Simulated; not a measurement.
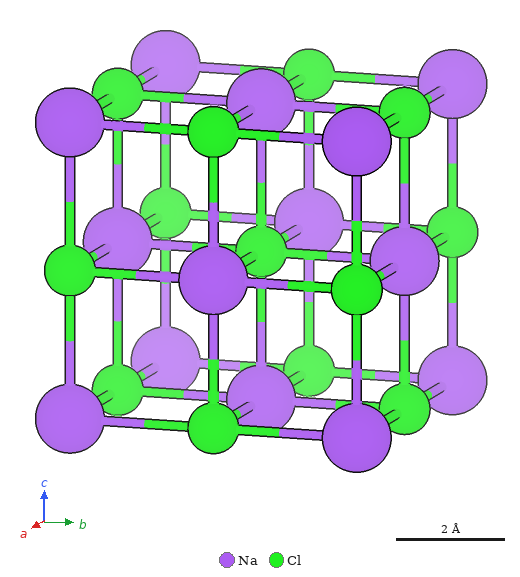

The starting point is a crystal of NaCl (built on the rocksalt type) at its r2SCAN-relaxed geometry. Style: ball-and-stick. Shown: the conventional cell (4 times the calculation's cell), slightly off an axis. Lengths and directions refer to the drawn axes.

Level of theory: DFT, r2SCAN, plane waves, PAW. Settings: plane-wave cutoff 500 eV; k-point mesh 8 × 8 × 8; occupations fixed; no spin polarisation.

The variant: The cell is strained by +1.2 % along [1 −1 0], −1.3 % along [1 1 0], none along the third axis (volume 0.0 %). The atoms were relaxed with r2SCAN under that strain, and this is a single point on that geometry.

What is the effect?

The energy changes by less than 1 meV per atom. The pressure goes from 0.0 to 0.0 GPa. The principal stresses (compression positive) are 0.4 GPa along [1 1 0], −0.3 GPa along [1 −1 0], none along the third axis. All forces vanish by symmetry. The space group (tolerance 0.01 Å) goes from Fm-3m (No. 225) to Immm (No. 71).

Of two timed runs behind this (r2SCAN single point; inputs of 2 atoms), the shorter took 2 s of wall time and the longer 5.5 s, on 2 threads (processor not recorded). Launch command: `dft run input.yaml --threads 2 --pin off --max-ram 2211MiB --backend cpu --events-out ev --progress --plain --runs-dir out`. The program was a development build.
